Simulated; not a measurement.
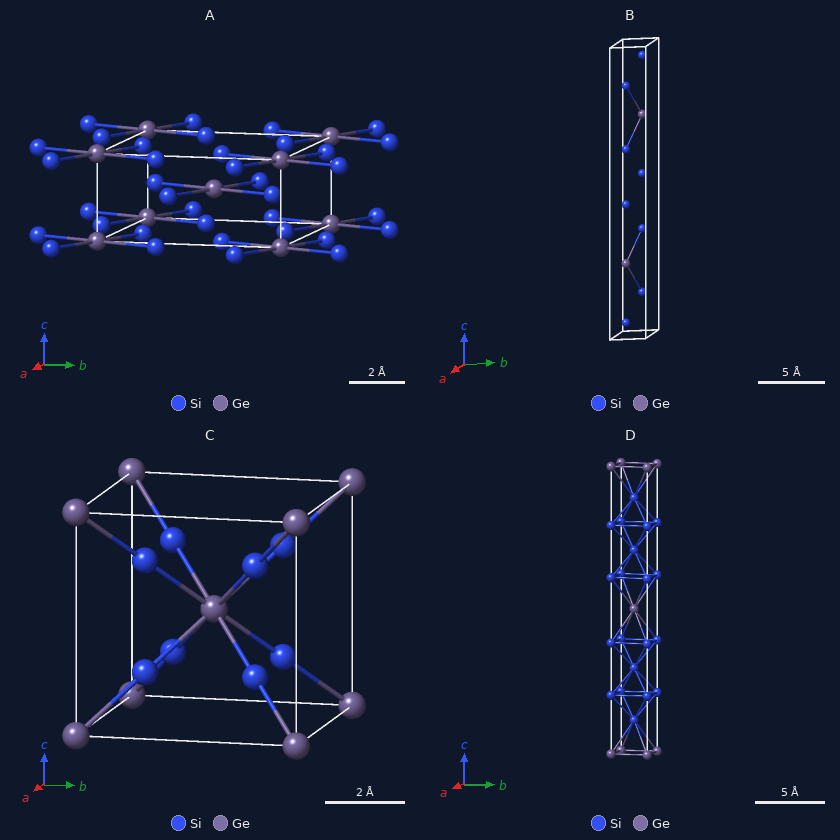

Four structures of Si$_{4}$Ge, each relaxed to rest (conventional cells in solid outline, small ones repeated, each panel with its own scale). Method: DFT PBE, scalar-relativistic, plane waves, PAW, without spin polarisation.

Question: Give the type and space group of each panel.

Answer: A: 10 atoms a cell on a body-centred tetragonal lattice, I4/m; B: 10 atoms a cell on a primitive hexagonal lattice, P6_3/mmc; C: 10 atoms a cell on a body-centred cubic lattice, Im-3m; D: 10 atoms a cell on a body-centred tetragonal lattice, I4/mmm.

Question: Which of these is lowest in energy, and how far above it do the others lie?

Answer: A, then B (+47 meV/atom), D (+57 meV/atom) and C (+360 meV/atom), energies at zero smearing.

Question: Collect the results in a table.

Answer:
| panel | structure | E − E(lowest) (meV/atom) | volume (Å³/atom) | gap (eV) |
| --- | --- | --- | --- | --- |
| A | I4/m | 0 | 16.0 | metal |
| B | P6_3/mmc | 47 | 15.5 | metal |
| D | I4/mmm | 57 | 15.7 | metal |
| C | Im-3m | 360 | 19.1 | metal |

Some of these may be structure types tried for this composition rather than known phases, and the most stable form need not be among them. Gaps are taken on the k-mesh, the band path or extra points of each run.

Time and hardware: 4 timed runs behind this (PBE cell relaxation; inputs of 5 to 10 atoms) took 19 s to 10 min of wall time each, on one thread of Arm Neoverse V1 or Arm Neoverse V2. Launch command of the longest: `dft run input.yaml --threads 1 --pin off --max-ram 2560MiB --backend cpu --events-out ev --progress --plain --runs-dir out`. The hosts were shared, and the program was a development build.
